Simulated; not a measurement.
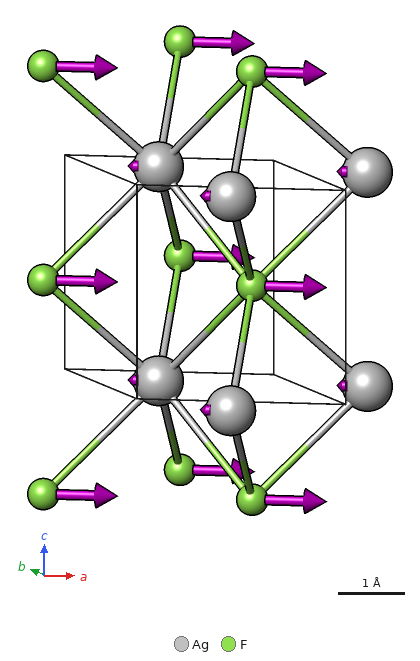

Normal modes of solid AgF (a generated structure), at the zone centre. The optical levels lie at 126 (×2), 208 cm⁻¹. One mode is drawn. The purple arrows give the relative displacements of the atoms. A ball-and-stick model of the cell of the calculation, seen slightly off an axis.

The calculation used DFT PBE, scalar-relativistic, plane waves, PAW. Set-up: plane-wave cutoff 420 eV; k-point mesh 18 × 18 × 16; occupations fermi dirac; smearing width 0.15 eV; no spin polarisation.

The frequencies depend somewhat on the k-mesh and the smearing.

Q: To which level does it belong?

A: The level at 126 cm⁻¹. This is the E′ mode (doubly degenerate; one member of the set is drawn), the lowest optical level, infrared- and Raman-active by symmetry. The F sublattice moves against the Ag sublattice, along a; the kinetic energy is shared as F 85 %, Ag 15 %. The crystal is a metal, so free carriers screen the infrared response.

Timing: the PBE phonon run behind this took 2.5 min of wall time on one thread of Arm Neoverse V2, with a peak memory of 1.2 GiB. The host was shared with other jobs. The program was a development build.
